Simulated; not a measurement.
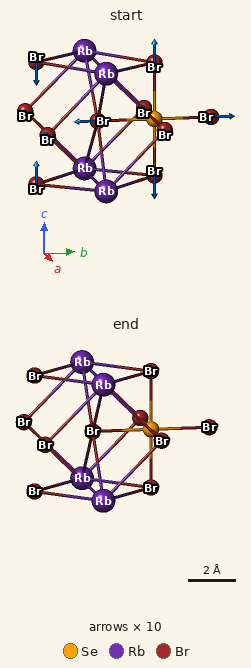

The structure of crystalline Rb2SeBr6 (a generated structure, set up in Fm-3m) before (top) and after (bottom) a relaxation, at one scale. The blue arrows give the displacements (the part carried along by the change of the cell is left out), magnified 10 times.

The picture is a ball-and-stick view of the atoms within 5.0 Å of the atom that moves most (axes of the conventional cell (4 times the calculation's cell)), seen slightly off an axis. Lengths and directions refer to the drawn axes.

The start is a swapped structure.

Level of theory: DFT, PAW plane waves, LDA. Settings: plane-wave cutoff 420 eV; k-point mesh 5 × 5 × 5; occupations fermi dirac; smearing width 0.0153 eV; no spin polarisation; cell and atoms relaxed; at most 40 steps.

Q: Summarise the run.

A: Over 4 accepted moves (5 points after the start) the energy falls by 25.0 meV per atom. Largest force component: 0.85 eV/Å at the start, 0.0016 eV/Å at the end. Pressure: 1.31 GPa at the start and 0.00 GPa at the end. At 1 point the geometry stayed and the basis and grid were re-selected for the new cell (energy shift of 0.2 meV per atom at most each time). The largest moves relative to the cell, 0.11 Å, are those of Br atoms. Rb and Se stay in place. Cell: a = b = c 10.319 → 10.183 Å (−1.3 %). Volume −3.9 %. Near-neighbour distances that change, for instance: Br–Se 2.477 → 2.550 Å, Br–Rb 3.650 → 3.600 Å. Bond angles that change, for instance: Rb–Br–Rb 176.8° → 179.9°. The space group stays Fm-3m (No. 225).

Timing: the run behind this (9 atoms in its input) needed 49 s of wall time on 2 threads of Intel Xeon Platinum 8488C (Sapphire Rapids). The command was `dft run input.yaml --threads 2 --pin off --max-ram 3584MiB --backend cpu --events-out ev --progress --plain --runs-dir out`. The host was shared with other jobs. The program was a development build.
